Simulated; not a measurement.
## Band-structure calculation, with input and output: InGa3N4

System: InGa3N4 (Amm2, 8 atoms in the cell).
Method: DFT, PBE with spin-orbit coupling, plane waves, PAW.

The structure was built on a prototype by a generator; it need not be a known phase. The geometry comes from this level: r2SCAN. Figures and captions count atoms from 1; the log counts them from 0 in places.

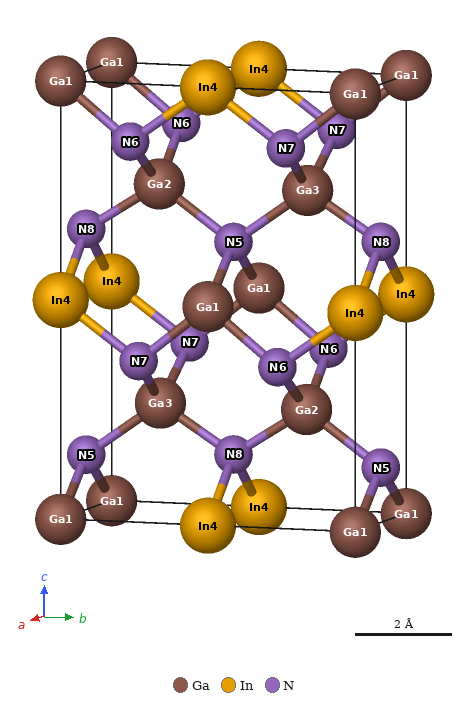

*The structure as given in the input (ball-and-stick view of the cell 2 times as large as that of the calculation, set on its symmetry axes, seen slightly off an axis; atoms are numbered from 1 in the order of the input). An atom can appear more than once, as a periodic image.*

## The input
```yaml
crystal:
  lattice:
    - [3.2633381536, 0.0, 0.0]
    - [0.0, 3.2740311407, 4.6393924372]
    - [0.0, -3.2740311407, 4.6393924372]
  atoms:
    - { symbol: Ga, position: [0.0, -0.0011047713, -0.0011047713] }
    - { symbol: Ga, position: [0.5, -0.0016469599, 0.5021251616] }
    - { symbol: Ga, position: [0.5, 0.5021251616, -0.0016469599] }
    - { symbol: In, position: [0.0, 0.4992404559, 0.4992404559] }
    - { symbol: "N", position: [0.5, 0.1253119085, 0.1253119085] }
    - { symbol: "N", position: [0.0, 0.1035572816, 0.6321446908] }
    - { symbol: "N", position: [0.0, 0.6321446908, 0.1035572816] }
    - { symbol: "N", position: [0.5, 0.6403722328, 0.6403722328] }
kpoints:
  mp_grid: { grid: [8, 6, 6] }
  band_path:
    path:
      - [0.0, 0.0, 0.0]
      - [0.0, 0.5, 0.5]
      - [0.0, 0.6254959726, 0.3745040274]
      - [0.0, 0.3745040274, -0.3745040274]
      - [0.5, 0.0, 0.0]
      - [0.5, 0.3745040274, -0.3745040274]
      - [0.5, 0.6254959726, 0.3745040274]
      - [0.5, 0.5, 0.5]
      - [0.0, 0.5, 0.0]
    npoints: 1
hamiltonian:
  xc: pbe
scf:
  occupations: { method: fermi_dirac, width: 0.02 }
  n_extra_bands: 12
magnetization:
  noncollinear: true
  spin_orbit: true
output:
  forces: true
  stress: true
  eigenvalues: true
```

Run on 4 threads of Arm Neoverse V2, 24 GiB of memory available, shared host.

Run as:
```bash
dft run input.yaml --threads 4 --pin off --max-ram 6451MiB --backend cpu --events-out ev --progress --plain --runs-dir out
```

## Log
```
scf.n_extra_bands = 12 over 72 filled bands (N_el = 72.0): the run solves 84 bands
Engine: dft, aarch64-unknown-linux-gnu
Pseudopotentials: kind: paw_fr
Pseudopotential: Ga, paw_fr, valence charge 13, recommended cutoff 420 eV (normal), Ga.paw#standard-fr
Pseudopotential: In, paw_fr, valence charge 13, recommended cutoff 420 eV (normal), In.paw#standard-fr
Pseudopotential: N, paw_fr, valence charge 5, recommended cutoff 420 eV (normal), N.paw#standard-fr
Functional definition: PBE
  parameter kappa = 0.804
  parameter beta = 0.06672455060314922
  exchange = pbe_x(kappa = kappa, mu = beta*pi^2/3)
  correlation = pbe_c(beta = beta)
non-collinear run that drives no moment, with spin-orbit: no starting moment large enough to seed its density (crystal.atoms[].spin), no starting occupations that ask for one, no magnetisation constraint and no magnetic field, so the semilocal B_xc is pinned to zero
Crystal: 8 atoms, lattice volume = 99.137 Å³
Basis set: ecut = 420 eV, 1951 PW (Γ), exchange–correlation on 48×80×80 points (8 copies of the dense FFT grid, shifted against one another)
Bands: 84, of which v1, the nominal top of the filled ones, is band 72 counted from 1 (71 counted from 0)
Symmetry: 4 space group operations + 4 with time reversal
Magnetic group: BNS 38.188 (UNI 286), of the structure as read, at distance tolerance 4.6e-5 Å
k-points: 65 of 288 (time reversal used)
Projection manifold: j_resolved (fully-relativistic pseudo-atomic orbitals)
Non-local potential: Ga, projectors of the file, l = 0: 2, l = 1: 4, l = 2: 6, l = 3: 2
Non-local potential: In, projectors of the file, l = 0: 2, l = 1: 4, l = 2: 4, l = 3: 4
Non-local potential: N, projectors of the file, l = 0: 2, l = 1: 4, l = 2: 2
PAW form: soft (Blöchl's): semilocal exchange-correlation on the pseudo side does not see the compensation charge
PAW one-centre angular grid: Ga, 590 points (default); XC on 64 Gauss nodes
PAW one-centre angular grid: In, 590 points (default); XC on 64 Gauss nodes
PAW one-centre angular grid: N, 110 points (default); XC on 64 Gauss nodes
Initial density: superposition of atomic densities (chi_scale 0.1, normalization cell, long waves kept (reshape's long-wave potential 0.04 eV rms))
Initial wavefunctions: pseudopotential atomic-orbital guess
Functional: x = pbe(κ = 0.804, μ = 0.2195149727645171), c = pbe(β = 0.06672455060314922)
SCF iter   1: F=—  HF=-18489.541998 eV  |F-HF|=—  |Δ(HF+E_count)|=         —  Δρ=9.62e-2  dr2=9.69e0  dr2_m=0.00e0 (ungated)  ethr=3.10e-3  |M|=0.00e0 ∫|m|=0.00e0 μB  |m|>n=0.0e0 m-floor=0.0e0 τ_xc=0.0e0  β_m=0.30  ⟨swp⟩=5.6  Hψ=22939  notcnv=0  defer=7
preconditioner: auto → Resta (q_TF=auto, 2.587 Å⁻¹)  ε∞=5.1  [insulator: Δε(μ)=1.766 eV  Ē_g=15.636 eV  σ=0.020 eV  W_gap=1.00  n_scr=30 (ndim 8)  ℏωp=31.6 eV  f_vac=0.000  D(μ)=0.00/eV (n_scr^D=0)  ε∞_Penn≈5.1]
spin=Noncollinear: Resta preconditioning applied to the charge; magnetization (m_x, m_y, m_z) channels mix plain (no charge-response kernel on spin).
SCF iter   2: F=—  HF=-18487.653595 eV  |F-HF|=—  |Δ(HF+E_count)|=    1.89e0  Δρ=5.43e-2  dr2=2.76e0  dr2_m=0.00e0 (ungated)  ethr=3.10e-3  |M|=0.00e0 ∫|m|=0.00e0 μB  |m|>n=0.0e0 m-floor=0.0e0 τ_xc=0.0e0  β_m=0.46  ⟨swp⟩=2.2  Hψ=8174  notcnv=0  defer=316
SCF iter   3: F=—  HF=-18487.032198 eV  |F-HF|=—  |Δ(HF+E_count)|=   6.21e-1  Δρ=2.03e-2  dr2=2.62e-1  dr2_m=0.00e0 (ungated)  ethr=3.10e-3  |M|=0.00e0 ∫|m|=0.00e0 μB  |m|>n=0.0e0 m-floor=0.0e0 τ_xc=0.0e0  β_m=0.69  ⟨swp⟩=2.1  Hψ=7198  notcnv=0  defer=316
SCF iter   4: F=—  HF=-18487.008961 eV  |F-HF|=—  |Δ(HF+E_count)|=   2.32e-2  Δρ=3.24e-3  dr2=1.14e-2  dr2_m=0.00e0 (ungated)  ethr=3.64e-4  |M|=0.00e0 ∫|m|=0.00e0 μB  |m|>n=0.0e0 m-floor=0.0e0 τ_xc=0.0e0  β_m=0.68  ⟨swp⟩=3.1  Hψ=11447  notcnv=0  defer=318
SCF iter   5: F=—  HF=-18487.009193 eV  |F-HF|=—  |Δ(HF+E_count)|=   2.32e-4  Δρ=2.21e-3  dr2=3.15e-3  dr2_m=0.00e0 (ungated)  ethr=1.59e-5  |M|=0.00e0 ∫|m|=0.00e0 μB  |m|>n=0.0e0 m-floor=0.0e0 τ_xc=0.0e0  β_m=0.75  ⟨swp⟩=2.0  Hψ=10210  notcnv=0  defer=318
SCF iter   6: F=—  HF=-18487.010974 eV  |F-HF|=—  |Δ(HF+E_count)|=   1.78e-3  Δρ=6.38e-4  dr2=2.56e-4  dr2_m=0.00e0 (ungated)  ethr=4.38e-6  |M|=0.00e0 ∫|m|=0.00e0 μB  |m|>n=0.0e0 m-floor=0.0e0 τ_xc=0.0e0  β_m=0.81  ⟨swp⟩=2.0  Hψ=9985  notcnv=0  defer=318
SCF iter   7: F=—  HF=-18487.011215 eV  |F-HF|=—  |Δ(HF+E_count)|=   2.41e-4  Δρ=2.12e-4  dr2=4.45e-5  dr2_m=0.00e0 (ungated)  ethr=3.55e-7  |M|=0.00e0 ∫|m|=0.00e0 μB  |m|>n=0.0e0 m-floor=0.0e0 τ_xc=0.0e0  β_m=0.74  ⟨swp⟩=2.0  Hψ=9778  notcnv=0  defer=318
SCF iter   8: F=—  HF=-18487.011265 eV  |F-HF|=—  |Δ(HF+E_count)|=   5.01e-5  Δρ=6.61e-5  dr2=3.59e-6  dr2_m=0.00e0 (ungated)  ethr=6.18e-8  |M|=0.00e0 ∫|m|=0.00e0 μB  |m|>n=0.0e0 m-floor=0.0e0 τ_xc=0.0e0  β_m=0.81  ⟨swp⟩=2.0  Hψ=9293  notcnv=0  defer=318
SCF iter   9: F=—  HF=-18487.011269 eV  |F-HF|=—  |Δ(HF+E_count)|=   3.90e-6  Δρ=1.96e-5  dr2=3.38e-7  dr2_m=0.00e0 (ungated)  ethr=4.99e-9  |M|=0.00e0 ∫|m|=0.00e0 μB  |m|>n=0.0e0 m-floor=0.0e0 τ_xc=0.0e0  β_m=0.81  ⟨swp⟩=2.0  Hψ=8325  notcnv=0  defer=318
SCF iter  10: F=-18487.011269 eV  HF=-18487.011269 eV  |F-HF|=2.03e-8  |Δ(HF+E_count)|=   3.30e-7  Δρ=6.47e-6  dr2=5.13e-8  dr2_m=0.00e0 (ungated)  ethr=1.39e-10  |M|=0.00e0 ∫|m|=0.00e0 μB  |m|>n=0.0e0 m-floor=0.0e0 τ_xc=0.0e0  ⟨swp⟩=12.3  Hψ=25425  notcnv=0
SCF 1 converged in 10 iterations: F = -18487.011269 eV  dr2 = 5.13e-8
  greatest PAW one-centre occupation: 0.995 electrons in one spin orbital (limit 2), on the Ga atom at site 2 (counted from 0), in its partial waves of l = 2
```

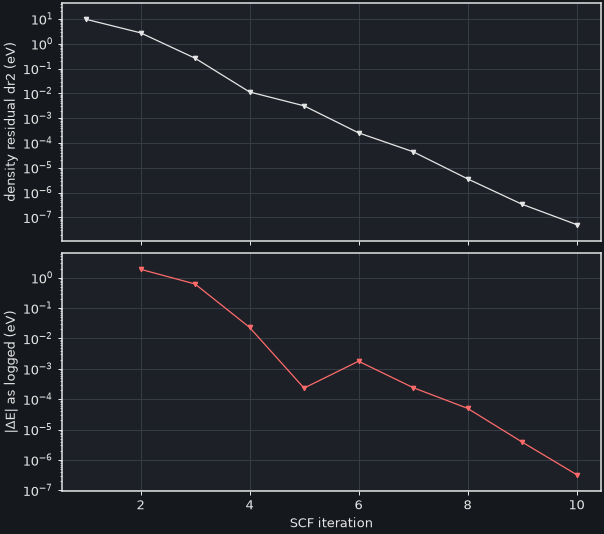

*Convergence of the self-consistent field: density residual dr2 and size of the energy change against the SCF iteration.*

The residual falls at every step.

```
NSCF: frozen V_eff on 9 k-points
SCF converged after 10 iterations
Magnetization: |M| = 0.0000 μB,  M = (+0.0000, +0.0000, +0.0000) μB
Absolute magnetization: 0.0000 μB (∫|m|)
  site 0: m = (+0.0000, +0.0000, +0.0000) μB, |m| = 0.0000 μB  (R = 0.81 Å)
  site 1: m = (+0.0000, +0.0000, +0.0000) μB, |m| = 0.0000 μB  (R = 0.79 Å)
  site 2: m = (+0.0000, +0.0000, +0.0000) μB, |m| = 0.0000 μB  (R = 0.79 Å)
  site 3: m = (+0.0000, +0.0000, +0.0000) μB, |m| = 0.0000 μB  (R = 0.86 Å)
  site 4: m = (+0.0000, +0.0000, +0.0000) μB, |m| = 0.0000 μB  (R = 0.83 Å)
  site 5: m = (+0.0000, +0.0000, +0.0000) μB, |m| = 0.0000 μB  (R = 0.81 Å)
  site 6: m = (+0.0000, +0.0000, +0.0000) μB, |m| = 0.0000 μB  (R = 0.81 Å)
  site 7: m = (+0.0000, +0.0000, +0.0000) μB, |m| = 0.0000 μB  (R = 0.79 Å)
Free energy (F): -18487.011269 eV
Harris-Foulkes:  -18487.011269 eV  (|F-HF|=2.03e-8)
Internal energy: -18487.011269 eV  (E = F + TS)
E sigma→0 (E₀):  -18487.011269 eV
Fermi energy:    10.237992 eV
--- Per-component energies (eV) ---
  E_band       = -15.173781
  E_kinetic    = 1115.229181
  E_local      = -7159.799322  (includes V_loc(G=0)·N_el)
  E_nonlocal   = 1838.841189
  E_hartree    = 3203.932197
  E_xc         = -660.791738
  E_vxc        = -576.960994  (∫ρ·V_xc dr)
  E_paw        = -10649.432670  (= ΣΔE_a)
  E_vpaw       = -1640.347226  (= ΣTr[D̂ρ^β])
  E_aug_tail   = 0.000103  (compensation charges beyond the density's cutoff)
  E_ewald      = -6174.990209
  E_smearing   = -0.000000  (= −TS)
  E_closure    = -0.000000  (closes the sum)
  Σ components = -18487.011269   (vs F -18487.011269, Δ=0.00e0)
--- Forces (eV/Å), atoms counted from 1 ---
  atom   1  Ga     0.00000000     0.00000000     0.06686064
  atom   2  Ga     0.00000000     0.09944707    -0.00332500
  atom   3  Ga     0.00000000    -0.09944707    -0.00332500
  atom   4  In     0.00000000    -0.00000000    -0.04886594
  atom   5  N      0.00000000    -0.00000000     0.00402296
  atom   6  N      0.00000000     0.01554216     0.01147670
  atom   7  N      0.00000000    -0.01554216     0.01147670
  atom   8  N      0.00000000     0.00000000    -0.03832236
  max |Σ_I F_I| component: 1.30e-6 eV/Å
--- Stress (GPa, compression-positive) ---
        5.416634       0.000000       0.000000
        0.000000       5.434843       0.000000
        0.000000       0.000000       5.399222
  P = ⅓ Tr σ = 5.4169 GPa (54.169 kbar)
--- Band table (eV; the first three rows and the last of 65) ---
  k-point 0: bands = ["-5.8957", "-5.8957", "-5.4121", "-5.4121", "-5.3756", "-5.3756", "-5.0763", "-5.0763", "-4.0622", "-4.0622", "-4.0588", "-4.0588", "-4.0175", "-4.0175", "-4.0132", "-4.0132", "-3.9338", "-3.9338", "-3.6858", "-3.6858", "-3.6697", "-3.6697", "-3.6065", "-3.6065", "-3.5842", "-3.5842", "-3.5629", "-3.5629", "-3.4814", "-3.4814", "-3.4664", "-3.4664", "-3.4572", "-3.4572", "-3.3990", "-3.3990", "-3.2869", "-3.2869", "-3.0738", "-3.0738", "-2.9287", "-2.9287", "-2.2517", "-2.2517", "-1.9197", "-1.9197", "-1.5379", "-1.5379", "2.8719", "2.8719", "3.0056", "3.0056", "3.9141", "3.9141", "7.0287", "7.0287", "7.0878", "7.0878", "8.5065", "8.5065", "8.6927", "8.6927", "8.7114", "8.7114", "8.9330", "8.9330", "9.6357", "9.6357", "9.6974", "9.6974", "9.8268", "9.8268", "10.6455", "10.6455", "12.9424", "12.9424", "13.6753", "13.6753", "13.9761", "13.9761", "16.0618", "16.0618", "17.6155", "17.6155"]
  k-point 1: bands = ["-5.8424", "-5.8414", "-5.4259", "-5.3994", "-5.3764", "-5.3576", "-5.0832", "-5.0764", "-4.0629", "-4.0549", "-4.0397", "-4.0366", "-4.0190", "-4.0111", "-4.0058", "-3.9974", "-3.9391", "-3.9172", "-3.7069", "-3.7058", "-3.6680", "-3.6652", "-3.6101", "-3.6079", "-3.5850", "-3.5820", "-3.5757", "-3.5586", "-3.5045", "-3.4789", "-3.4720", "-3.4696", "-3.4494", "-3.4458", "-3.4058", "-3.4005", "-3.2943", "-3.2884", "-3.0850", "-3.0824", "-2.9391", "-2.9337", "-2.3773", "-2.3711", "-2.0418", "-1.9693", "-1.6157", "-1.5639", "3.0572", "3.0585", "3.3852", "3.3918", "4.0677", "4.0695", "6.7796", "6.8226", "7.1610", "7.1650", "8.2521", "8.2760", "8.4543", "8.4546", "8.7462", "8.7470", "8.8421", "8.8516", "8.9102", "8.9110", "9.6088", "9.6122", "9.7611", "9.7654", "11.3885", "11.3892", "13.1981", "13.2089", "13.7610", "13.7660", "14.2848", "14.3041", "16.2204", "16.2250", "17.3458", "17.3824"]
  k-point 2: bands = ["-5.7194", "-5.7177", "-5.4261", "-5.4117", "-5.3543", "-5.3482", "-5.0930", "-5.0849", "-4.0588", "-4.0504", "-4.0180", "-4.0108", "-3.9998", "-3.9984", "-3.9468", "-3.9372", "-3.9179", "-3.8920", "-3.7665", "-3.7633", "-3.6777", "-3.6657", "-3.6133", "-3.6113", "-3.5939", "-3.5810", "-3.5655", "-3.5562", "-3.5067", "-3.4882", "-3.4722", "-3.4708", "-3.4352", "-3.4320", "-3.4149", "-3.4095", "-3.3172", "-3.2927", "-3.1319", "-3.1045", "-2.9570", "-2.9512", "-2.7594", "-2.7505", "-2.0805", "-1.9927", "-1.6984", "-1.6374", "3.4506", "3.4551", "4.1042", "4.1075", "4.6353", "4.6365", "6.4116", "6.4738", "7.2455", "7.2583", "7.4200", "7.4243", "7.6616", "7.6925", "8.2109", "8.2137", "8.8826", "8.8852", "8.9504", "8.9558", "9.4643", "9.4682", "9.6106", "9.6167", "12.3124", "12.3137", "13.4060", "13.4074", "14.0968", "14.1124", "14.9822", "15.0061", "16.4741", "16.4949", "16.9532", "16.9708"]
  k-point 64: bands = ["-5.5427", "-5.5427", "-5.2921", "-5.2921", "-5.2373", "-5.2373", "-5.0484", "-5.0484", "-4.0418", "-4.0418", "-4.0135", "-4.0135", "-3.9508", "-3.9508", "-3.9268", "-3.9268", "-3.6844", "-3.6844", "-3.6284", "-3.6284", "-3.6113", "-3.6113", "-3.5881", "-3.5881", "-3.5288", "-3.5288", "-3.4894", "-3.4894", "-3.4601", "-3.4601", "-3.4406", "-3.4406", "-3.3676", "-3.3676", "-3.2682", "-3.2682", "-3.0834", "-3.0834", "-2.9426", "-2.9426", "-2.1656", "-2.1656", "-2.0925", "-2.0925", "-1.6250", "-1.6250", "-1.4127", "-1.4127", "2.8603", "2.8603", "3.0360", "3.0360", "3.5640", "3.5640", "4.2910", "4.2910", "6.9218", "6.9218", "7.0325", "7.0325", "7.1239", "7.1239", "7.2244", "7.2244", "8.4936", "8.4936", "8.7602", "8.7602", "8.8701", "8.8701", "9.0176", "9.0176", "12.7623", "12.7623", "12.9690", "12.9690", "13.6697", "13.6697", "13.8996", "13.8996", "15.9142", "15.9142", "16.2432", "16.2432"]
```

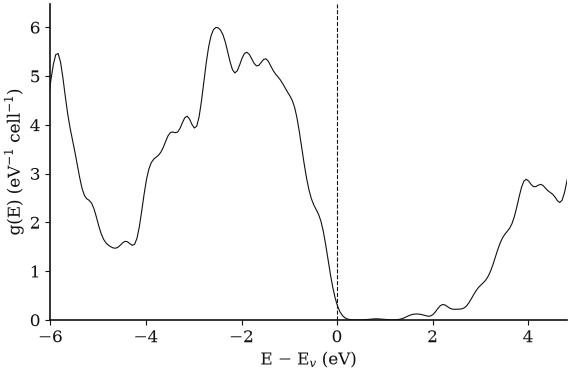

*Density of states (the curve is built from the levels of the k mesh with Gaussians 0.3 eV wide, which also blur the band edges), with energies from the valence-band top.*

There is a gap of 0.82 eV on the k-point mesh. Small ripples come from the finite k-point mesh.

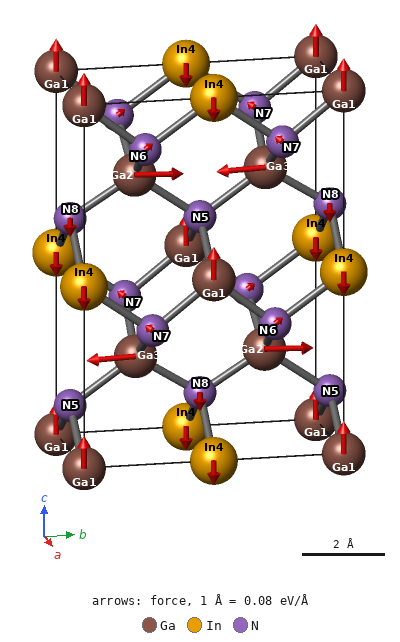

*Forces on the atoms as red arrows (ball-and-stick view of the cell 2 times as large as that of the calculation, set on its symmetry axes, seen slightly off an axis; atoms are numbered from 1 in the order of the input); the smallest are left out.*

The largest act on Ga2, Ga3 (0.10 eV/Å); Ga1 (0.07 eV/Å); In4 (0.05 eV/Å); N8 (0.04 eV/Å). The geometry is not a stationary point of this energy.

## Summary

- outcome: converged
- space group (tolerance 0.01 Å): Amm2 (38)
- electrons treated: 72
- free energy: −18487.0113 eV
- Fermi energy: 10.238 eV
- gap on the k-point mesh: 0.82 eV
- net moment of the cell: 0.00 μB
- integrated absolute moment: 0.00 μB
- pressure: 5.42 GPa
- largest force (length of the vector): 0.100 eV/Å
- wall time: 63 s (CPU time 4.1 min)
- peak memory: 1.6 GiB

## Notes

The cell is under a pressure of 5.4 GPa at this level, so it is not at its volume of zero pressure.
